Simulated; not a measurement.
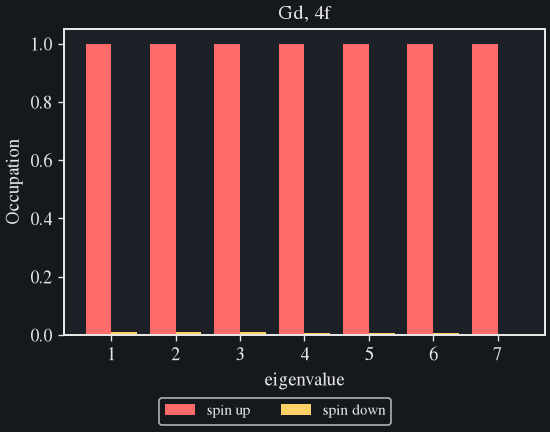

Eigenvalues of the local occupation matrix of the f shell (Löwdin-orthogonalised atomic projectors).

The material is GdIn3, space group Pm-3m, 4 atoms in the cell.

DFT r2SCAN, scalar-relativistic, plane waves, PAW, spin-polarised, 4×4×4 k mesh, 500 eV cutoff, Gaussian smearing of 0.1 eV.

Q: How many states of the shell are filled, counting eigenvalues over 0.6?

A: Counting eigenvalues over 0.6 as filled, Gd has 7 filled f states (f⁷), 7 up and 0 down; the eigenvalues sum to 7.0.

The run may have settled in a state above the lowest, so this need not be the ground state. The k mesh is coarse for this system. Spin-orbit coupling is left out, which matters for Gd. Open shells can settle in several states, and this one need not be the lowest.

Time and hardware: the r2SCAN single point behind this (4 atoms in its input) took 4.2 s (wall time) on 8 threads of Arm Neoverse V2, with a peak memory of 0.75 GiB. The host was shared with other jobs. The program was a development build.
